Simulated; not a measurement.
**Ag: geometry relaxation**

System: Ag (Fm-3m, 1 atom in the cell).
Method: DFT, PBE, PAW with the program's default frozen-core files, scalar-relativistic, no spin polarisation.

The structure was built on a prototype by a generator; it need not be a known phase. Its volume is 0.82 times that of the source entry. It belongs to a series of runs on one base structure; here: fcc relaxed under pressure, PAW files. Figures and captions count atoms from 1; the log counts them from 0 in places.

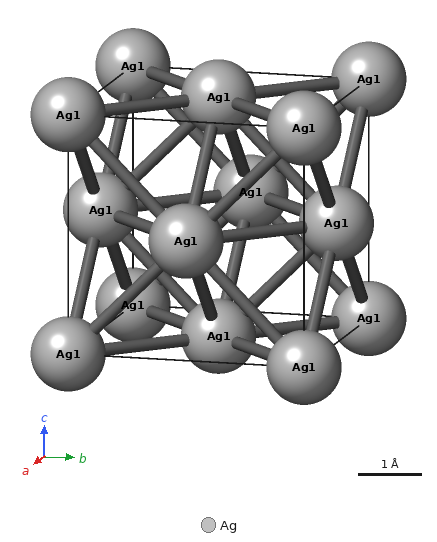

**Figure 1.** The starting structure (ball-and-stick view of the cell 4 times as large as that of the calculation, set on its symmetry axes, seen slightly off an axis; atoms are numbered from 1 in the order of the input). Near neighbours in the crystal (not all of them lie inside the picture): Ag has 12 Ag at 2.75 Å.

Input file:
```yaml
crystal:
  lattice:
    - [0.0, 1.9428775408, 1.9428775408]
    - [1.9428775408, 0.0, 1.9428775408]
    - [1.9428775408, 1.9428775408, 0.0]
  atoms:
    - { symbol: Ag, position: [0.0, 0.0, 0.0] }
kpoints:
  mp_grid: { grid: [17, 17, 17] }
scf:
  occupations: { method: fermi_dirac, width: 0.08 }
hamiltonian:
  xc: pbe
  pseudopotentials: { kind: paw }
output:
  forces: true
  stress: true
  eigenvalues: true
  write_density: true
  write_potential: true
  elf: true
  volumetric_format: npy
relax:
  f_tol: 0.005
  max_steps: 40
  cell: { p_target: 31.0, stress_tol: 0.03 }
```

Run on 1 thread of Arm Neoverse V1, 24 GiB of memory available, shared host.

Launched with:
```bash
dft run input.yaml --threads 1 --pin off --max-ram 3584MiB --backend cpu --events-out ev --progress --plain --runs-dir out
```

The program's output:
```
Engine: dft, aarch64-unknown-linux-gnu
Pseudopotentials: kind: paw
Pseudopotential: Ag, paw, valence charge 19, recommended cutoff 420 eV (normal), Ag.paw
Functional definition: PBE
  parameter kappa = 0.804
  parameter beta = 0.06672455060314922
  exchange = pbe_x(kappa = kappa, mu = beta*pi^2/3)
  correlation = pbe_c(beta = beta)
Crystal: 1 atoms, lattice volume = 14.668 Å³
Basis set: ecut = 420 eV, 283 PW (Γ), exchange–correlation on 40×40×40 points (8 copies of the dense FFT grid, shifted against one another)
Bands: 14, of which v1, the nominal top of the filled ones, is band 10 counted from 1 (9 counted from 0)
Symmetry: 48 space group operations
Space group: Fm-3m (ITA 225), of the structure as read, at distance tolerance 2.4e-5 Å
k-points: 165 of 4913
Non-local potential: Ag, projectors of the file, l = 0: 3, l = 1: 2, l = 2: 2, l = 3: 1
PAW form: soft (Blöchl's): semilocal exchange-correlation on the pseudo side does not see the compensation charge
PAW one-centre angular grid: Ag, 590 points (default); XC on 64 Gauss nodes
Initial density: superposition of atomic densities (neutral atoms: chi_scale 0, normalization atom), corrected by the library's trained network
Initial wavefunctions: pseudopotential atomic-orbital guess
Functional: x = pbe(κ = 0.804, μ = 0.2195149727645171), c = pbe(β = 0.06672455060314922)
SCF iter   1: F=—  HF=-7590.305290 eV  |F-HF|=—  |Δ(HF+E_count)|=         —  Δρ=1.05e-3  dr2=2.03e-5  ethr=1.77e-3  ⟨swp⟩=4.5  Hψ=11563  notcnv=0
preconditioner: auto → none  [metal: Δε(μ)=0.152 eV  Ē_g=17.846 eV  σ=0.080 eV  W_gap=0.43  n_scr=8 (ndim 8)  ℏωp=32.2 eV  f_vac=0.000  D(μ)=0.27/eV (n_scr^D=0)  sad-step TF]
SCF iter   2: F=—  HF=-7590.305301 eV  |F-HF|=—  |Δ(HF+E_count)|=   1.08e-5  Δρ=6.62e-4  dr2=2.04e-5  ethr=1.07e-7  ⟨swp⟩=2.2  Hψ=5177  notcnv=0
SCF iter   3: F=—  HF=-7590.305337 eV  |F-HF|=—  |Δ(HF+E_count)|=   3.61e-5  Δρ=3.79e-4  dr2=1.32e-5  ethr=1.07e-7  ⟨swp⟩=2.5  Hψ=3715  notcnv=0
SCF iter   4: F=—  HF=-7590.305338 eV  |F-HF|=—  |Δ(HF+E_count)|=   9.74e-7  Δρ=1.72e-4  dr2=3.74e-6  ethr=6.95e-8  ⟨swp⟩=1.9  Hψ=3112  notcnv=0
SCF iter   5: F=—  HF=-7590.305337 eV  |F-HF|=—  |Δ(HF+E_count)|=   9.70e-7  Δρ=4.37e-5  dr2=2.59e-7  ethr=1.97e-8  ⟨swp⟩=2.4  Hψ=3322  notcnv=0
SCF iter   6: F=-7590.305337 eV  HF=-7590.305337 eV  |F-HF|=6.00e-9  |Δ(HF+E_count)|=   7.00e-8  Δρ=7.36e-6  dr2=7.53e-9  ethr=5.26e-10  ⟨swp⟩=6.5  Hψ=10623  notcnv=0
SCF 1 converged in 6 iterations: F = -7590.305337 eV  dr2 = 7.53e-9
  greatest PAW one-centre occupation: 1.000 electrons in one spin orbital (limit 2), on the Ag atom at site 0 (counted from 0), in its partial waves of l = 0
relax step   1: F+E_penalty+E_count = -7590.30533651 eV  Δ(F+E_penalty+E_count) = +0.000e0 eV  max|allowed force component| = 0.000e0 eV/Å  Δτ_max = 0.0000 Å  P = +31.181 GPa  Ω = 14.668 Å³  (6 SCF iters, dr2 threshold 1.00e-7 eV, accepted)
Crystal: 1 atoms, lattice volume = 14.691 Å³
Initial density: handed on by an earlier stage of this run
Initial wavefunctions: those handed on with the density
iter 1 solved again at ethr=1.43e-8 eV; its pass at ethr=3.10e-3 eV (dr2=2.71e-6 eV) is discarded
SCF iter   1: F=—  HF=-7590.309789 eV  |F-HF|=—  |Δ(HF+E_count)|=         —  Δρ=1.48e-4  dr2=3.36e-6  ethr=1.43e-8  ⟨swp⟩=2.1  Hψ=14331  notcnv=0
preconditioner: auto → none  [metal: Δε(μ)=0.148 eV  Ē_g=17.834 eV  σ=0.080 eV  W_gap=0.42  n_scr=8 (ndim 8)  ℏωp=32.1 eV  f_vac=0.000  D(μ)=0.28/eV (n_scr^D=0)]
SCF iter   2: F=—  HF=-7590.309788 eV  |F-HF|=—  |Δ(HF+E_count)|=   9.15e-7  Δρ=8.14e-5  dr2=4.35e-7  ethr=1.43e-8  ⟨swp⟩=2.1  Hψ=3310  notcnv=0
SCF iter   3: F=-7590.309788 eV  HF=-7590.309788 eV  |F-HF|=1.24e-8  |Δ(HF+E_count)|=   1.37e-7  Δρ=2.72e-5  dr2=4.99e-8  ethr=4.30e-10  ⟨swp⟩=7.9  Hψ=14171  notcnv=0
SCF 2 converged in 3 iterations: F = -7590.309788 eV  dr2 = 4.99e-8
relax step   2: F+E_penalty+E_count = -7590.30978791 eV  Δ(F+E_penalty+E_count) = -4.451e-3 eV  max|allowed force component| = 0.000e0 eV/Å  Δτ_max = 0.0000 Å  P = +30.793 GPa  Ω = 14.691 Å³  energy of the carried Pulay correction = -1.306e-5 eV  (3 SCF iters, dr2 threshold 8.18e-8 eV, rejected (line search))
Crystal: 1 atoms, lattice volume = 14.679 Å³
iter 1 solved again at ethr=2.60e-9 eV; its pass at ethr=3.10e-3 eV (dr2=4.94e-7 eV) is discarded
SCF iter   1: F=—  HF=-7590.307417 eV  |F-HF|=—  |Δ(HF+E_count)|=         —  Δρ=6.77e-5  dr2=6.54e-7  ethr=2.60e-9  ⟨swp⟩=2.0  Hψ=14398  notcnv=0
preconditioner: auto → none  [metal: Δε(μ)=0.150 eV  Ē_g=17.842 eV  σ=0.080 eV  W_gap=0.43  n_scr=8 (ndim 8)  ℏωp=32.1 eV  f_vac=0.000  D(μ)=0.28/eV (n_scr^D=0)]
SCF iter   2: F=—  HF=-7590.307417 eV  |F-HF|=—  |Δ(HF+E_count)|=   2.71e-7  Δρ=3.17e-5  dr2=8.62e-8  ethr=2.60e-9  ⟨swp⟩=2.6  Hψ=3773  notcnv=0
SCF iter   3: F=—  HF=-7590.307417 eV  |F-HF|=—  |Δ(HF+E_count)|=   2.94e-8  Δρ=6.79e-6  dr2=2.89e-9  ethr=4.54e-10  ⟨swp⟩=2.2  Hψ=3297  notcnv=0
SCF iter   4: F=-7590.307417 eV  HF=-7590.307417 eV  |F-HF|=1.82e-12  |Δ(HF+E_count)|=  8.79e-10  Δρ=3.16e-7  dr2=3.19e-12  ethr=1.00e-12  ⟨swp⟩=4.0  Hψ=9562  notcnv=0
SCF 3 converged in 4 iterations: F = -7590.307417 eV  dr2 = 3.19e-12
relax step   3: F+E_penalty+E_count = -7590.30741697 eV  Δ(F+E_penalty+E_count) = -2.080e-3 eV  max|allowed force component| = 0.000e0 eV/Å  Δτ_max = 0.0000 Å  P = +31.000 GPa  Ω = 14.679 Å³  energy of the carried Pulay correction = -6.086e-6 eV  (4 SCF iters, accepted)
Initial wavefunctions: pseudopotential atomic-orbital guess (no wavefunctions were taken with the density)
iter 1 solved again at ethr=8.09e-8 eV; its pass at ethr=3.10e-3 eV (dr2=1.54e-5 eV) is discarded
SCF iter   1: F=—  HF=-7590.307425 eV  |F-HF|=—  |Δ(HF+E_count)|=         —  Δρ=1.13e-6  dr2=3.11e-11  ethr=8.09e-8  ⟨swp⟩=2.3  Hψ=16992  notcnv=0
eigensolver tolerance schedule: the retry pair's looser diagonalisation over-reported the residual by 493838.59 of it (diagonalisation noise at an unbounded share of the residual, at the tolerance the schedule requests for it); recorded, not acted on — ethr = c·dr2/N_el stays at c = 1.0e-1
preconditioner: auto → none  [metal: Δε(μ)=0.149 eV  Ē_g=17.842 eV  σ=0.080 eV  W_gap=0.43  n_scr=8 (ndim 8)  ℏωp=32.1 eV  f_vac=0.000  D(μ)=0.28/eV (n_scr^D=0)]
SCF iter   2: F=—  HF=-7590.307420 eV  |F-HF|=—  |Δ(HF+E_count)|=   5.46e-6  Δρ=6.50e-7  dr2=1.43e-11  ethr=1.00e-12  ⟨swp⟩=3.0  Hψ=4625  notcnv=0
SCF iter   3: F=-7590.307420 eV  HF=-7590.307420 eV  |F-HF|=9.09e-13  |Δ(HF+E_count)|=  8.19e-12  Δρ=2.86e-7  dr2=2.78e-12  ethr=1.00e-12  ⟨swp⟩=3.5  Hψ=8641  notcnv=0
SCF 4 converged in 3 iterations: F = -7590.307420 eV  dr2 = 2.78e-12
relax step   4: F+E_penalty+E_count = -7590.30741953 eV  Δ(F+E_penalty+E_count) = -2.558e-6 eV  max|allowed force component| = 0.000e0 eV/Å  Δτ_max = 0.0000 Å  P = +30.999 GPa  Ω = 14.679 Å³  stress off target by 6.50e-4 GPa  SCF on the basis re-selected at this cell (its energy is not comparable with the rows above)  (3 SCF iters)
```

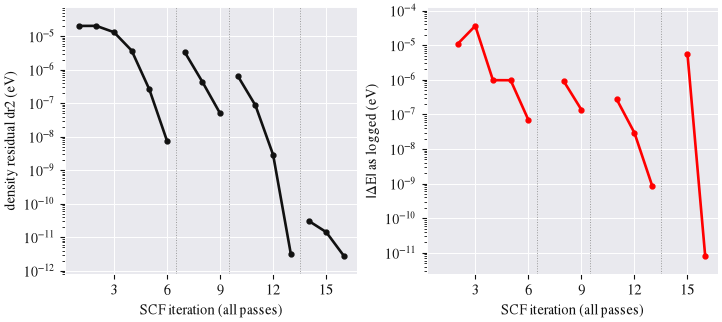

**Figure 2.** Convergence of the self-consistent field: density residual dr2 and size of the energy change against the SCF iteration. The dotted lines part the SCF passes of the relaxation: geometry steps, rejected trials and re-solves on a re-selected basis. The passes take 6, 3, 4 and 3 iterations.

```
basis re-selected at this cell: Δ(F+E_penalty+E_count) = -2.558e-6 eV, ΔP = -0.000 GPa vs the last step (what re-selecting the basis moved, of the pressure what is left beyond the Pulay correction that the steps carried, after the strain that the cell walked since its last selection, with what the two solves' SCF thresholds leave and, on support functions, any second-order correction that the steps lacked; it is no measure of the basis error at this ecutwfc). This SCF's stress stands 6.50e-4 GPa from its target on what of the cell is left free (relax.cell.stress_tol is 3.00e-2 GPa) and its largest allowed force component is 0.00e0 eV/Å (relax.f_tol is 5.00e-3 eV/Å): within both
SCF converged after 3 iterations
Free energy (F): -7590.307420 eV
Harris-Foulkes:  -7590.307420 eV  (|F-HF|=9.09e-13)
Internal energy: -7590.301580 eV  (E = F + TS)
E sigma→0 (E₀):  -7590.304500 eV
Entropy (-TS):   -0.005840 eV (-5.840 meV/atom)
Fermi energy:    21.218296 eV
--- Per-component energies (eV) ---
  E_band       = -173.138119
  E_kinetic    = 530.290787
  E_local      = -1956.836844  (includes V_loc(G=0)·N_el)
  E_nonlocal   = 79.372820
  E_hartree    = 910.944316
  E_xc         = -186.489889
  E_vxc        = -237.157011  (∫ρ·V_xc dr)
  E_paw        = -3901.571612  (= ΣΔE_a)
  E_vpaw       = -410.696866  (= ΣTr[D̂ρ^β])
  E_aug_tail   = 0.000296  (compensation charges beyond the density's cutoff)
  E_ewald      = -3066.011454
  E_smearing   = -0.005840  (= −TS)
  E_closure    = -0.000000  (closes the sum)
  Σ components = -7590.307420   (vs F -7590.307420, Δ=0.00e0)
--- Forces (eV/Å), atoms counted from 1 ---
  atom   1  Ag     0.00000000    -0.00000000    -0.00000000
  max |Σ_I F_I| component: 1.64e-31 eV/Å
--- Stress (GPa, compression-positive) ---
       30.999350      -0.000000      -0.000000
       -0.000000      30.999350       0.000000
       -0.000000       0.000000      30.999350
  P = ⅓ Tr σ = 30.9994 GPa (309.994 kbar)
--- Band table (eV; the first three rows and the last of 165) ---
  k-point 0: bands = ["-71.3503", "-34.6772", "-34.6772", "-34.6772", "12.1056", "15.6511", "15.6511", "15.6511", "17.0021", "17.0021", "37.1392", "41.5741", "41.5741", "41.5741"]
  k-point 1: bands = ["-71.3491", "-34.6873", "-34.6787", "-34.6787", "12.2287", "15.6163", "15.6896", "15.6896", "16.9857", "16.9857", "37.2248", "40.6974", "41.6819", "41.6819"]
  k-point 2: bands = ["-71.3457", "-34.7160", "-34.6829", "-34.6829", "12.5812", "15.5366", "15.7877", "15.7877", "16.9549", "16.9549", "37.2785", "39.0465", "41.9765", "41.9765"]
  k-point 164: bands = ["-71.3029", "-34.8811", "-34.8632", "-34.7877", "14.4620", "15.0938", "15.4268", "16.9946", "18.2767", "26.7464", "28.1336", "29.4486", "30.4698", "44.5508"]
--- Relaxed structure (3 steps of the walk, 2 accepted, 1 SCFs on fresh bases) ---
  F+E_penalty+E_count = -7590.30741953 eV   max|allowed force component| = 0.000e0 eV/Å   (the final SCF, on the basis selected at the relaxed cell)
  cell:  # Å, volume = 14.6786 Å³
    - [-1.9107645123358462e-35, 1.9433521845082466, 1.9433521845082466]
    - [1.9433521845082466, 3.8215290246716924e-35, 1.9433521845082466]
    - [1.9433521845082466, 1.9433521845082466, -6.369215041119488e-36]
  atoms:
    - { symbol: Ag, position: [0.0, 0.0, 0.0] }
```

Trajectory as extended XYZ (Å, eV, eV/Å), 4 frames, from step=1 to step=4:
```
1
Lattice="0.0000 1.9429 1.9429 1.9429 0.0000 1.9429 1.9429 1.9429 0.0000" Properties=species:S:1:pos:R:3:forces:R:3 step=1 energy=-7590.30534 pressure_GPa=31.18
Ag    0.0000    0.0000    0.0000    0.0000   0.0000   0.0000
1
Lattice="0.0000 1.9439 1.9439 1.9439 0.0000 1.9439 1.9439 1.9439 0.0000" Properties=species:S:1:pos:R:3:forces:R:3 step=2 energy=-7590.30979 pressure_GPa=30.79 accepted=F
Ag    0.0000    0.0000    0.0000    0.0000   0.0000   0.0000
1
Lattice="0.0000 1.9434 1.9434 1.9434 0.0000 1.9434 1.9434 1.9434 0.0000" Properties=species:S:1:pos:R:3:forces:R:3 step=3 energy=-7590.30742 pressure_GPa=31.00
Ag    0.0000    0.0000    0.0000    0.0000   0.0000   0.0000
1
Lattice="0.0000 1.9434 1.9434 1.9434 0.0000 1.9434 1.9434 1.9434 0.0000" Properties=species:S:1:pos:R:3:forces:R:3 step=4 energy=-7590.30742 pressure_GPa=31.00
Ag    0.0000    0.0000    0.0000    0.0000   0.0000   0.0000
```

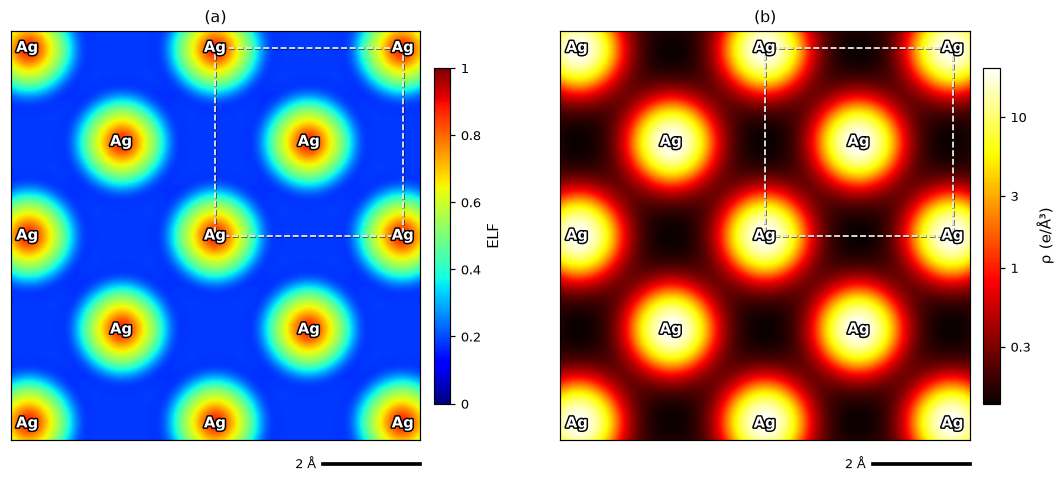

**Figure 3.** (a) electron localisation function; (b) valence pseudo-density on the (010) plane of the conventional cell. The section cuts through Ag sites. Ag–Ag (2.75 Å): ρ at the midpoint is about 0.28 e/Å³; the ELF is about 0.15 at the midpoint; no shared electron pair. Away from the nuclei the density in this plane falls to 0.13 e/Å³ at its lowest. The strong features right at Ag lie inside the PAW spheres (semicore, d or f shells) and say nothing about bonding. In a PAW calculation such maps are meaningful between the atoms, not at the nuclei.

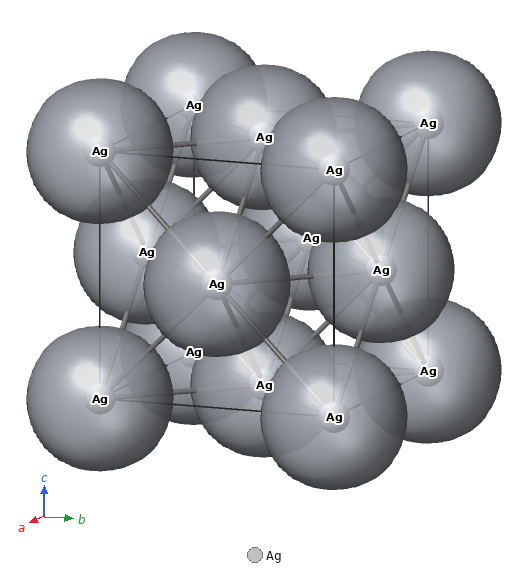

**Figure 4.** Isosurface of the valence electron density at 0.4 e/Å³ (grey), seen slightly off an axis. Sticks mark near contacts. The outline is the cell set on symmetry axes. At this value the density breaks into separate islands; it holds about 90 % of the electrons treated as valence (semicore included). It is pinched off along the Ag–Ag (2.75 Å) contacts. On the grid the lowest density along these lines, outside the cores, is 0.28 e/Å³ (Ag–Ag, 2.75 Å).

Summary:

| quantity | value |
| --- | --- |
| outcome | converged |
| space group (tolerance 0.01 Å) | Fm-3m (225) |
| electrons treated | 19 |
| free energy | −7590.3074 eV |
| Fermi energy | 21.218 eV |
| pressure | 31.00 GPa |
| final volume | 14.68 Å³ |
| largest force (length of the vector) at the end | under 0.001 eV/Å |
| final cell | a = 2.748 Å, b = 2.748 Å, c = 2.748 Å, α = 60.00°, β = 60.00°, γ = 60.00° |
| wall time | 8.4 s |
| peak memory | 0.3 GiB |

The cell was relaxed to the target pressure of the input; what is minimised is then the enthalpy E + pV.
